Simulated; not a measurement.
**Pt4HS8F: single-point calculation (part 2 of 2)**

Pt4HS8F (slab, 14 atoms in the cell); DFT PBE+D3(BJ), scalar-relativistic, plane waves, PAW, PAW set soft_1, no spin polarisation; cutoff 420 eV, 6×6×1 k-mesh, Gaussian smearing of 0.1 eV.

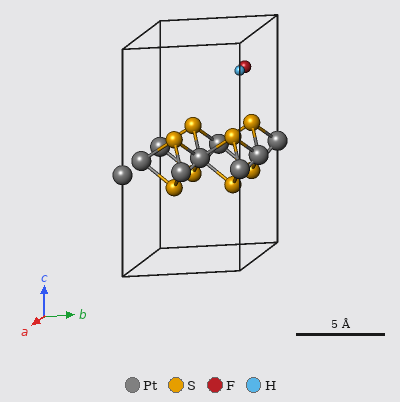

Fig. 1: The input geometry (ball-and-stick view of the cell of the calculation, with the vacuum cut short, seen slightly off an axis). An atom can appear more than once, as a periodic image.

## Output, continued
```
  k-point 1: bands = ["-100.0782", "-100.0778", "-100.0763", "-100.0757", "-54.4971", "-54.4941", "-54.4928", "-54.4922", "-54.1212", "-54.1211", "-54.1200", "-54.0998", "-54.0996", "-54.0977", "-54.0923", "-54.0908", "-25.7073", "-15.9737", "-14.7952", "-14.6882", "-14.6878", "-14.1140", "-13.7135", "-13.6762", "-13.6758", "-9.0691", "-7.7949", "-7.7890", "-7.7888", "-7.4931", "-6.8030", "-6.8029", "-6.3409", "-6.3355", "-6.3325", "-6.3312", "-6.3203", "-6.3103", "-6.1203", "-5.9251", "-5.9248", "-5.5546", "-5.5533", "-5.2965", "-5.2903", "-4.6574", "-4.5402", "-4.5400", "-4.1131", "-4.0634", "-4.0631", "-3.6271", "-3.6250", "-3.5141", "-3.3875", "-2.9801", "-2.9801", "-2.5533", "-2.3803", "-2.1607", "-1.9978", "-1.9971", "-0.6624", "-0.3602", "-0.3506", "-0.2253", "0.1076", "0.1382", "0.1403", "0.5314", "0.5324", "0.5394", "2.7443", "2.9624", "2.9774", "2.9837", "3.2058", "4.0953"]
  k-point 2: bands = ["-100.0781", "-100.0778", "-100.0763", "-100.0757", "-54.4964", "-54.4946", "-54.4928", "-54.4924", "-54.1184", "-54.1183", "-54.1143", "-54.1025", "-54.1023", "-54.0981", "-54.0963", "-54.0923", "-25.7073", "-15.7555", "-15.0811", "-14.6970", "-14.6966", "-14.0361", "-13.8055", "-13.6708", "-13.6704", "-9.0692", "-7.5712", "-7.5710", "-7.5587", "-7.3012", "-7.0768", "-7.0767", "-6.5489", "-6.3522", "-6.2219", "-6.2212", "-6.1919", "-6.1798", "-5.8855", "-5.7446", "-5.7402", "-5.5250", "-5.5227", "-5.2933", "-5.2908", "-5.0792", "-4.9435", "-4.9432", "-4.3461", "-4.3456", "-4.3221", "-3.6709", "-3.6385", "-3.6368", "-3.2106", "-3.1106", "-3.1104", "-2.4800", "-1.8423", "-1.6841", "-1.6307", "-1.6294", "-0.9562", "-0.8662", "-0.6141", "-0.3150", "-0.2237", "-0.2215", "-0.1310", "0.3842", "0.5235", "0.5249", "3.2302", "3.5659", "3.5668", "3.6035", "3.7519", "4.4282"]
  k-point 19: bands = ["-100.0780", "-100.0779", "-100.0763", "-100.0757", "-54.4955", "-54.4954", "-54.4928", "-54.4925", "-54.1165", "-54.1164", "-54.1067", "-54.1063", "-54.1043", "-54.1037", "-54.0944", "-54.0942", "-25.7073", "-15.4349", "-15.4345", "-14.7015", "-14.7008", "-13.9253", "-13.9232", "-13.6686", "-13.6673", "-9.0699", "-7.4459", "-7.4441", "-7.2917", "-7.2898", "-7.1731", "-7.1723", "-6.5750", "-6.5698", "-6.1084", "-6.1020", "-5.9799", "-5.9799", "-5.9655", "-5.9646", "-5.5222", "-5.5217", "-5.3688", "-5.3590", "-5.2925", "-5.2903", "-5.2824", "-5.2731", "-4.4021", "-4.4019", "-4.0752", "-4.0707", "-3.6456", "-3.6399", "-3.1448", "-3.1442", "-2.7826", "-2.7708", "-1.5008", "-1.4977", "-1.3621", "-1.3578", "-1.1344", "-1.1323", "-0.7881", "-0.7767", "-0.4105", "-0.4062", "0.1434", "0.1461", "0.5304", "0.5368", "3.4731", "3.9678", "3.9903", "4.1384", "4.2000", "4.6258"]
```

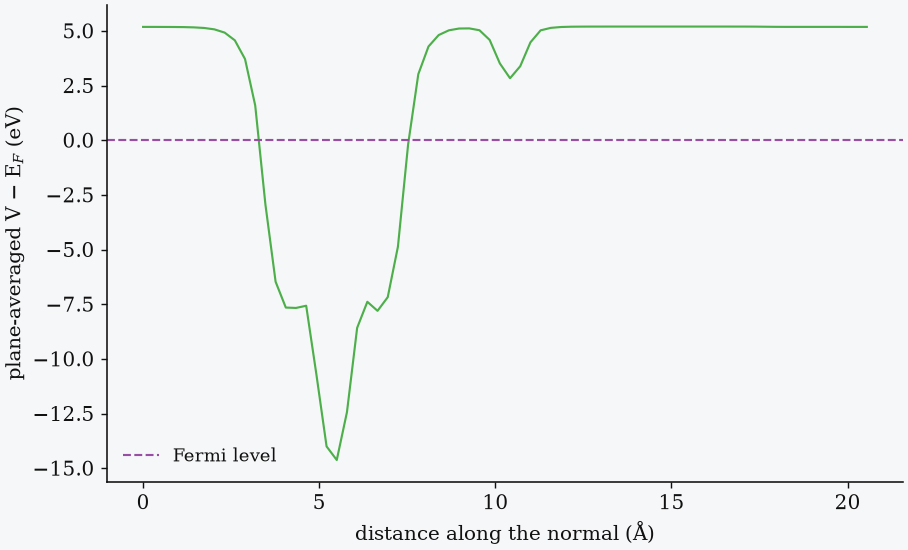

Fig. 2: Plane average of the electrostatic potential energy of an electron across the cell, from the Fermi level. The vacuum level lies 5.20 eV above the Fermi level.

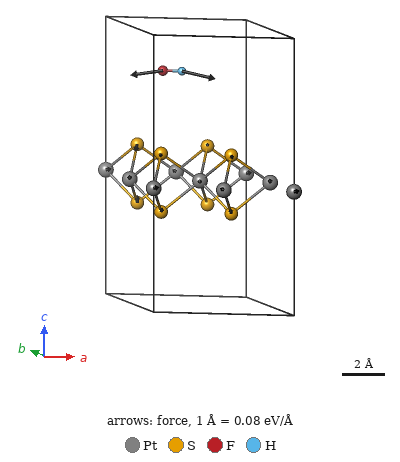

Fig. 3: Forces on the atoms as black arrows (ball-and-stick view of the cell of the calculation, with the vacuum cut short, seen slightly off an axis); the smallest are left out. The largest act on H14 (0.14 eV/Å); F13 (0.13 eV/Å). Atoms are counted from 1 in the order of the input and aren't labelled in the picture. The geometry is not a stationary point of this energy.

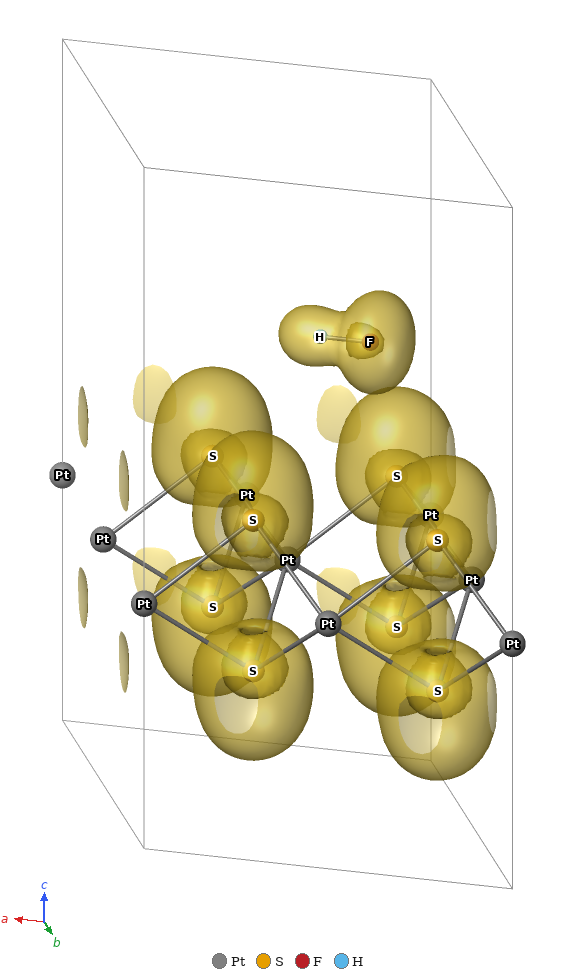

Fig. 4: Isosurface of the ELF at 0.7 (yellow), seen at an oblique angle. Only the valence region is drawn (cores and ρ < 0.01 e/Å³ removed). Sticks mark near contacts. Values along some short contacts: Pt–S (2.43 Å): the ELF is about 0.40 at the midpoint. The plotted fields are those of the smooth pseudo-waves, so they aren't physical inside the PAW spheres.

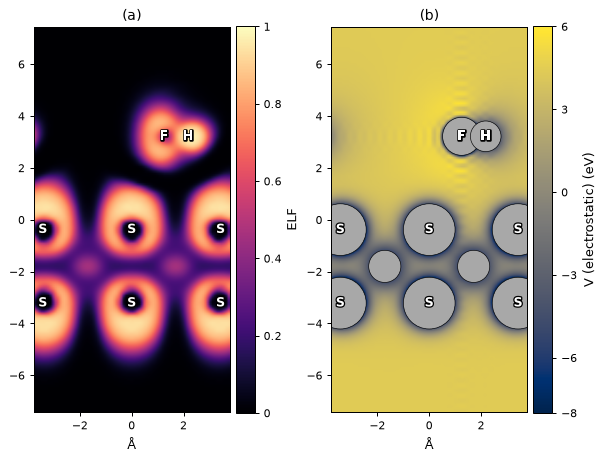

Fig. 5: (a) electron localisation function; (b) electrostatic potential energy of an electron on the (010) plane of the calculation cell, a cut from vacuum to vacuum. Grey discs, where drawn, cover atomic cores. The section cuts through S, F and H sites.

The run was set up as follows.

## Input file
```yaml
crystal:
  lattice:
    - [6.8569285944, 1.0e-10, 0.0]
    - [-3.4284642972, 5.9382743546, 0.0]
    - [0.0, 0.0, 20.8345014764]
  atoms:
    - { symbol: Pt, position: [0.0, 0.0, 0.2600134563] }
    - { symbol: Pt, position: [0.0, 0.5, 0.2600134563] }
    - { symbol: Pt, position: [0.5, 0.0, 0.2600134563] }
    - { symbol: Pt, position: [0.5, 0.5, 0.2600134563] }
    - { symbol: S, position: [0.1666666667, 0.3333333333, 0.3280376775] }
    - { symbol: S, position: [0.1666666667, 0.8333333333, 0.3280376775] }
    - { symbol: S, position: [0.6666666667, 0.3333333333, 0.3280376775] }
    - { symbol: S, position: [0.6666666667, 0.8333333333, 0.3280376775] }
    - { symbol: S, position: [0.1666666667, 0.3333333333, 0.191989235] }
    - { symbol: S, position: [0.1666666667, 0.8333333333, 0.191989235] }
    - { symbol: S, position: [0.6666666667, 0.3333333333, 0.191989235] }
    - { symbol: S, position: [0.6666666667, 0.8333333333, 0.191989235] }
    - { symbol: F, position: [0.3488520477, 0.8333333333, 0.500827989] }
    - { symbol: H, position: [0.4844812856, 0.8333333333, 0.500827989] }
basis:
  ecutwfc: 420
kpoints:
  mp_grid: { grid: [6, 6, 1] }
hamiltonian:
  xc: pbe
  pseudopotentials: { kind: paw, paw: { folder: soft_1 } }
  dispersion: d3bj
scf:
  occupations: { method: gaussian, width: 0.1 }
output:
  forces: true
  eigenvalues: true
  write_density: true
  write_potential: true
  elf: true
  volumetric_format: npy
efield:
  axis: 3
  dipole_correction: true
  ramp_width: 0.04
```

Launch command:
```bash
dft run input.yaml --threads 2 --pin off --max-ram 6144MiB --backend cpu --events-out ev --progress --plain --runs-dir out
```

## Summary

| quantity | value |
| --- | --- |
| outcome | converged |
| electrons treated | 128 |
| free energy | −58140.2742 eV |
| work function, top face | 5.20 eV |
| work function, bottom face | 5.18 eV |
| Fermi energy | −0.804 eV |
| gap on the k-point mesh | none (metallic) |
| work function (upper face) | 5.20 eV |
| largest force (length of the vector) | 0.135 eV/Å |
| hardware | 2 threads of Arm Neoverse V1, 24 GiB of memory available, shared host |
| wall time | 1.7 min (CPU time 3.4 min) |
| peak memory | 1.6 GiB |

## Remarks

Warnings of the run: the exchange-correlation potential is rough where the density is thin. Spin–orbit coupling is left out, which matters for Pt.
